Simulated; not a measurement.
A series of calculations on Y

**1. Relaxation**

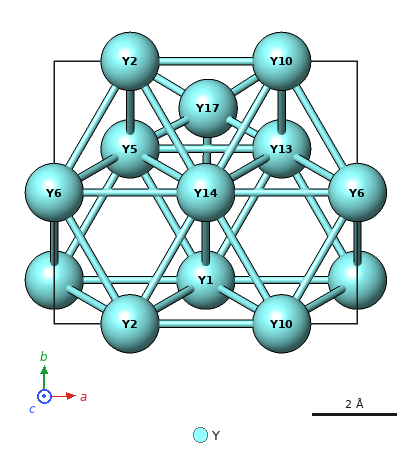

A defect cell of composition Y, before the relaxation. Style: ball-and-stick. Shown: the cell of the calculation (origin shifted), along the c axis.

It is an interstitial Y in hcp Y. The run was meant to prepare an end point of a later path (interstitial hop) calculation, from a guessed geometry; whether the relaxed structure still is that end point isn't judged here.

These are results of DFT PBEsol, scalar-relativistic, plane waves, PAW, not measurements.

Input file:
```yaml
crystal:
  lattice:
    - [-3.65, -6.321985, 0.0]
    - [5.475, -3.160993, 0.0]
    - [0.0, 0.0, 11.4683]
  atoms:
    - { symbol: "Y", position: [0.75, 0.5, 0.0] }
    - { symbol: "Y", position: [0.5, 0.3333333, 0.25] }
    - { symbol: "Y", position: [0.75, 0.5, 0.5] }
    - { symbol: "Y", position: [0.5, 0.3333333, 0.75] }
    - { symbol: "Y", position: [0.5, 0.0, 0.0] }
    - { symbol: "Y", position: [0.25, 0.8333333, 0.25] }
    - { symbol: "Y", position: [0.5, 0.0, 0.5] }
    - { symbol: "Y", position: [0.25, 0.8333333, 0.75] }
    - { symbol: "Y", position: [0.25, 0.5, 0.0] }
    - { symbol: "Y", position: [0.0, 0.3333333, 0.25] }
    - { symbol: "Y", position: [0.25, 0.5, 0.5] }
    - { symbol: "Y", position: [0.0, 0.3333333, 0.75] }
    - { symbol: "Y", position: [0.0, 0.0, 0.0] }
    - { symbol: "Y", position: [0.75, 0.8333333, 0.25] }
    - { symbol: "Y", position: [0.0, 0.0, 0.5] }
    - { symbol: "Y", position: [0.75, 0.8333333, 0.75] }
    - { symbol: "Y", position: [0.757528, 0.1540285, 0.8720347] }
basis:
  ecutwfc: 420.0
kpoints:
  mp_grid: { grid: [3, 3, 2] }
hamiltonian:
  xc: pbesol
scf:
  occupations: { method: gaussian, width: 0.1 }
  lower_state_search: "off"
relax:
  f_tol: 0.03
  max_steps: 60
  adjacent_minimum: "off"
```

Launched with:
```bash
dft run input.yaml --threads 4 --pin off --max-ram 10240MiB --backend cpu --events-out ev --progress --plain --runs-dir out
```

Q: What does the optimiser find from here?

A: The atom that moves furthest is Y16 (0.50 Å roughly along −b). The lattice vectors keep their values. Among the contacts that change: Y12–Y16 3.650 → 4.389 Å, Y4–Y5 3.558 → 4.142 Å, Y12–Y13 3.558 → 4.133 Å, Y4–Y12 3.650 → 4.210 Å. Among the angles between lasting bonds that change: Y4–Y17–Y16 92.1° → 103.1°, Y4–Y17–Y13 176.0° → 165.3°, Y5–Y17–Y13 92.0° → 81.4°. Over 7 accepted moves (9 points after the start) the energy falls by 2.648 eV per cell of the calculation. Largest force component: 2.2 eV/Å at the start, 0.019 eV/Å at the end. The line search rejected the trial steps at points 4, 8 of the run, counted from 0. The run took 91 s on 4 threads of AMD EPYC 7B13 (Zen 3), with other jobs on the host, peak memory 1.6 GiB.

Final geometry:

```
CELL_PARAMETERS angstrom
-3.65000 -6.32198 0.00000
5.47500 -3.16099 0.00000
0.00000 0.00000 11.46830
ATOMIC_POSITIONS crystal
Y 0.75066 0.54364 0.01096
Y 0.49806 0.33460 0.25324
Y 0.75056 0.48803 0.49249
Y 0.46201 0.36638 0.72977
Y 0.47816 0.98301 0.02247
Y 0.25043 0.82611 0.25727
Y 0.49849 0.99770 0.50393
Y 0.25063 0.85804 0.76112
Y 0.25075 0.48494 0.99572
Y 0.00282 0.33460 0.25310
Y 0.25025 0.51203 0.49343
Y 0.03866 0.36619 0.73018
Y 0.02266 0.98317 0.02208
Y 0.75054 0.83344 0.26035
Y 0.00227 0.99790 0.50401
Y 0.75070 0.75686 0.73788
Y 0.74989 0.15405 0.84403
```

After the run, drawn alike:

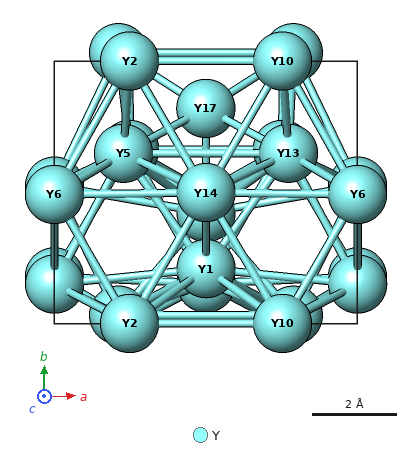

Limits of the set-up: the periodic images lie only 6.3 Å apart, so the values are limited by the cell's size.

**2. Relaxation**

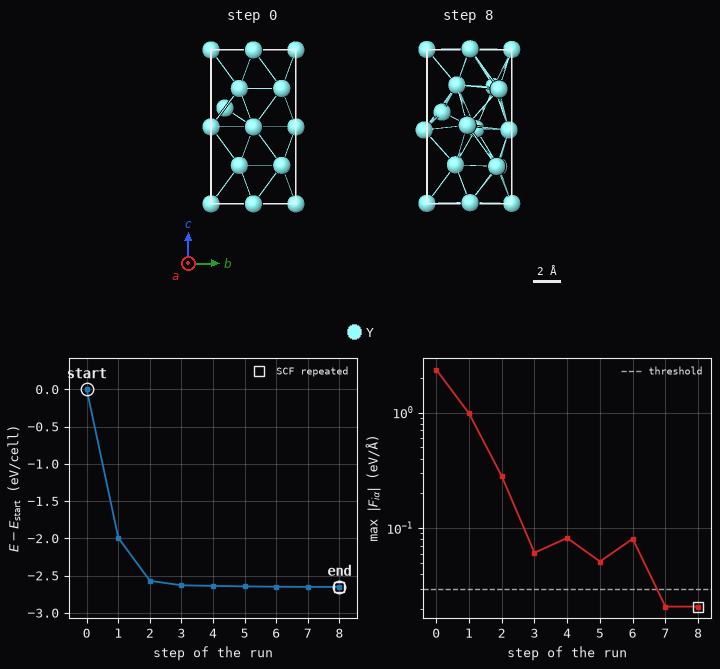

First and last geometry of a relaxation of a defect cell of composition Y, with the history of the run. A ball-and-stick model of the cell of the calculation (origin shifted), seen along the a axis.

It is an interstitial Y in hcp Y. The run was meant to prepare an end point of a later path (interstitial hop) calculation, from a guessed geometry; whether the relaxed structure still is that end point isn't judged here.

Method: DFT PBEsol, scalar-relativistic, plane waves, PAW. (plane-wave cutoff 420 eV; k-point mesh 3 × 3 × 2; occupations gaussian; smearing width 0.1 eV; no spin polarisation; atoms relaxed in a fixed cell; force threshold 0.03 eV/Å; at most 60 steps)

Question: Did the run converge, and what did it change?

Answer: It converged. The atom that moves furthest is a Y atom (0.49 Å roughly along [0 3 −1]). The lattice vectors keep their values. Near-neighbour distances that change, for instance: Y–Y 3.650 → 4.391 Å, Y–Y 3.558 → 4.150 Å, Y–Y 2.549 → 3.108 Å, Y–Y 3.650 → 4.208 Å. Among the angles between lasting bonds that change: Y–Y–Y 179.2° → 166.0°, Y–Y–Y 91.0° → 102.6°, Y–Y–Y 176.9° → 166.3°. The energy falls by 2.651 eV per cell of the calculation in 7 accepted moves (8 points after the start). The largest force component goes from 2.3 to 0.021 eV/Å. 1 step only repeated the SCF at the same geometry. The run took 77 s on 4 threads of AMD EPYC 7B13 (Zen 3), on a shared host, peak memory 1.6 GiB.

Limits of the set-up: the periodic images lie only 6.3 Å apart, so the values are limited by the cell's size.

**3. Path**

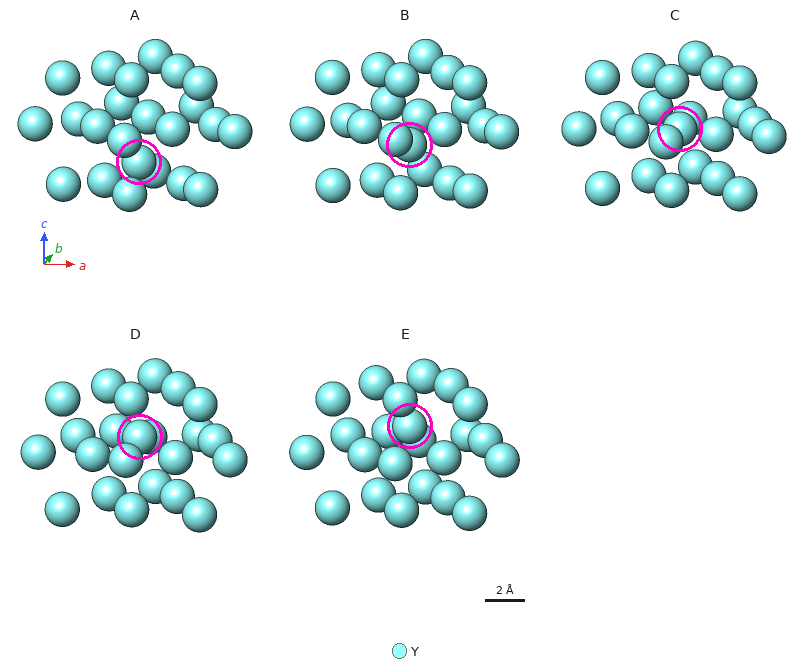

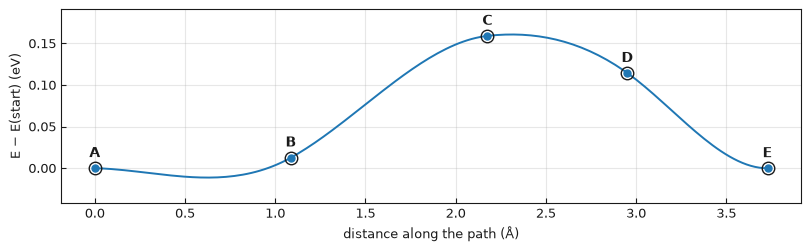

A nudged-elastic-band calculation for Y with an interstitial Y (17 atoms in the cell). Images are numbered from 0 (start) to 4 (end). Frames A to E are images 0, 1, 2, 3, 4. A spheres-only model of the atoms within 5.6 Å of the middle of the path, seen slightly off an axis. The moving atom is ringed, with any periodic copies.

Computed with DFT PBEsol, scalar-relativistic, plane waves, PAW.

Input file:
```yaml
crystal:
  lattice:
    - [-3.65, -6.321985, 0.0]
    - [5.475, -3.160993, 0.0]
    - [0.0, 0.0, 11.4683]
  atoms:
    - { symbol: "Y", position: [0.75066462, 0.54364226, 0.01096298] }
    - { symbol: "Y", position: [0.49805997, 0.33460211, 0.25324127] }
    - { symbol: "Y", position: [0.75055988, 0.4880321, 0.49248839] }
    - { symbol: "Y", position: [0.46200942, 0.36637584, 0.72976833] }
    - { symbol: "Y", position: [0.47815598, -0.01698644, 0.02247] }
    - { symbol: "Y", position: [0.25042964, 0.82611164, 0.25727381] }
    - { symbol: "Y", position: [0.49849305, -0.00229707, 0.50392845] }
    - { symbol: "Y", position: [0.25063001, 0.85803634, 0.76111924] }
    - { symbol: "Y", position: [0.25074729, 0.48493948, -0.00428385] }
    - { symbol: "Y", position: [0.00282056, 0.33460087, 0.25309943] }
    - { symbol: "Y", position: [0.2502453, 0.51202705, 0.4934344] }
    - { symbol: "Y", position: [0.03865823, 0.36619342, 0.73017945] }
    - { symbol: "Y", position: [0.02265713, -0.0168317, 0.02208188] }
    - { symbol: "Y", position: [0.75053612, 0.83344486, 0.26035063] }
    - { symbol: "Y", position: [0.00226675, -0.0021002, 0.50400775] }
    - { symbol: "Y", position: [0.75070405, 0.75685867, 0.73788129] }
    - { symbol: "Y", position: [0.74989, 0.15404566, 0.84403126] }
basis:
  ecutwfc: 420.0
kpoints:
  mp_grid: { grid: [3, 3, 2] }
hamiltonian:
  xc: pbesol
scf:
  occupations: { method: gaussian, width: 0.1 }
  lower_state_search: "off"
neb:
  images: 3
  f_tol: 0.05
  initial_path: linear
  max_iterations: 71
  final_atoms:
    - { symbol: "Y", position: [0.74926795, 0.57458966, -0.01221139] }
    - { symbol: "Y", position: [0.47659712, 0.35053158, 0.27203794] }
    - { symbol: "Y", position: [0.74960142, 0.49838782, 0.51035721] }
    - { symbol: "Y", position: [0.49737726, 0.33490105, 0.75353255] }
    - { symbol: "Y", position: [0.46146609, -0.03405824, -0.02015668] }
    - { symbol: "Y", position: [0.24902516, 0.84793494, 0.24563575] }
    - { symbol: "Y", position: [0.49679628, -0.00209882, 0.502841] }
    - { symbol: "Y", position: [0.24964769, 0.82062153, 0.74337399] }
    - { symbol: "Y", position: [0.24937943, 0.47382807, 0.01088555] }
    - { symbol: "Y", position: [0.02232616, 0.35084707, 0.2724926] }
    - { symbol: "Y", position: [0.24942201, 0.50726043, 0.50733307] }
    - { symbol: "Y", position: [0.00142481, 0.33440068, 0.75371033] }
    - { symbol: "Y", position: [0.03787027, -0.03453484, -0.02032139] }
    - { symbol: "Y", position: [0.74911663, 0.78795554, 0.2615435] }
    - { symbol: "Y", position: [0.00197314, -0.0017926, 0.5029913] }
    - { symbol: "Y", position: [0.74966793, 0.84424349, 0.74248015] }
    - { symbol: "Y", position: [0.75053214, 0.17692283, 1.0958409] }
  order_check: true
```

Launched with:
```bash
dft run input.yaml --threads 4 --pin off --max-ram 10240MiB --backend cpu --events-out ev --progress --plain --runs-dir out
```

> Describe the mechanism and the energy profile.

A Y atom travels furthest, 2.89 Å from end to end, along +c, on a path that bends up to 0.10 Å away from the straight line. At the highest image its nearest neighbour (Y) is 2.71 Å away, against 2.79 Å at the start, and the surrounding atoms stand up to 0.34 Å off the mean of their end positions. The two ends have the same energy, and the highest point, image 2, lies 0.159 eV above the start. The band converged in 7 iterations. The largest component of the band force went from 2.7 to 0.038 eV/Å. The climbing image converged on the top of the path. A check of its curvatures found one unstable direction (−0.22 eV/Å²), as a transition state must have.

Limits of the set-up: the periodic images lie only 6.3 Å apart, so the values are limited by the cell's size.

Cost: 9.5 min on 4 threads of AMD EPYC 7B13 (Zen 3), with other jobs on the host, peak memory 3 GiB.
